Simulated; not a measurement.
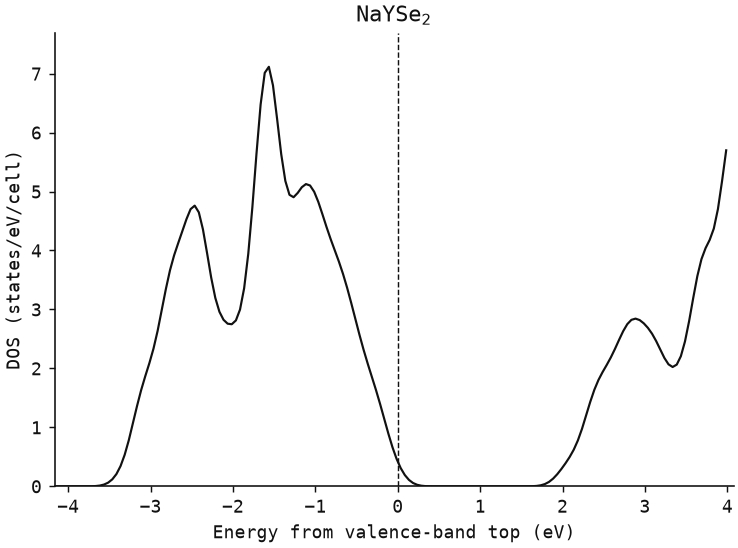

Density of states of NaYSe2, space group R-3m, 4 atoms in the cell, epitaxial (xy) strain +3.0%. Level of theory: DFT, PBE, plane waves, PAW, no spin polarisation, 8×8×8 k mesh, 420 eV cutoff. Energies are counted from the top of the valence band. The curve is built from the levels of the k mesh with Gaussians 0.3 eV wide, which also blur the band edges.

There is a gap; over the k points computed it is 1.96 eV (indirect; the smallest direct gap is 2.74 eV). The upper group of valence states starts about 3.4 eV under the valence-band top, with a gap beneath it; it holds about 12 electrons a cell. Within the window shown, the tallest peak of the filled states lies 1.6 eV under the valence-band top, at about 7.1 states per eV and cell.

Timing: the PBE single point behind this (4 atoms in its input) needed 3.5 s (wall time) on 4 threads (processor not recorded). The program was a development build.
